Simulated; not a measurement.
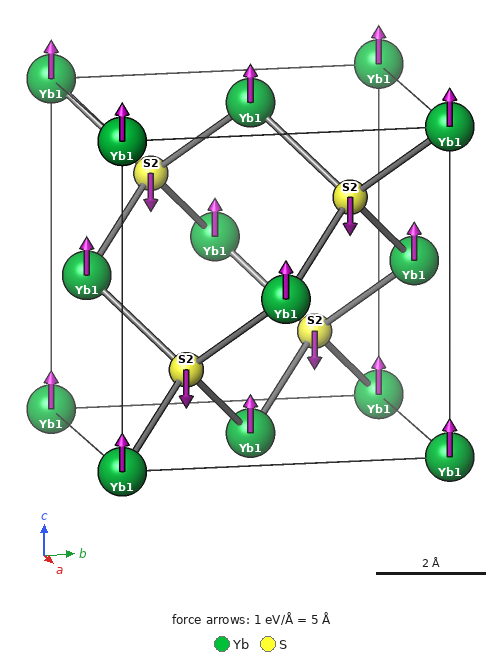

A changed version of solid YbS (built on the zincblende type), with the computed forces as purple arrows. Besides, the cell is strained by +1.0 % along [1 −1 0], −1.0 % along [1 1 0], none along the third axis (volume 0.0 %). A ball-and-stick model of the conventional cell (4 times the calculation's cell), seen slightly off an axis. Lengths and directions refer to the drawn axes.

Computed with DFT r2SCAN, scalar-relativistic, plane waves, PAW. (plane-wave cutoff 500 eV; k-point mesh 10 × 10 × 10; occupations gaussian; smearing width 0.05 eV; no spin polarisation)

How do the forces relate to the distortion?

The atoms keep their fractional coordinates. No relaxation follows. Some distances before and after: S–Yb 2.684 → 2.667 to 2.702 Å. The space group (tolerance 0.01 Å) goes from F-43m (No. 216) to Imm2 (No. 44). The energy rises by 1.5 meV per atom. Pressure: 0.0 GPa before, 0.0 GPa after. The principal stresses (compression positive) are 0.8 GPa along [1 1 0], −0.8 GPa along [1 −1 0], none along the third axis. The largest forces, 0.15 eV/Å, act on Yb1 and S2; on Yb1 it points along +c. The gap on the k-mesh goes from 0.42 to 0.41 eV.

Limits of the set-up: 4f states are treated without a Hubbard U.

Cost: of two timed runs behind this (r2SCAN single point; inputs of 2 atoms), the shorter needed 12 s of wall time and the longer 37 s, on 2 threads of Arm Neoverse V1. Launch command: `dft run input.yaml --threads 2 --pin off --max-ram 2662MiB --backend cpu --events-out ev --progress --plain --runs-dir out`. The hosts were shared, so the times are rough. The program was a development build.
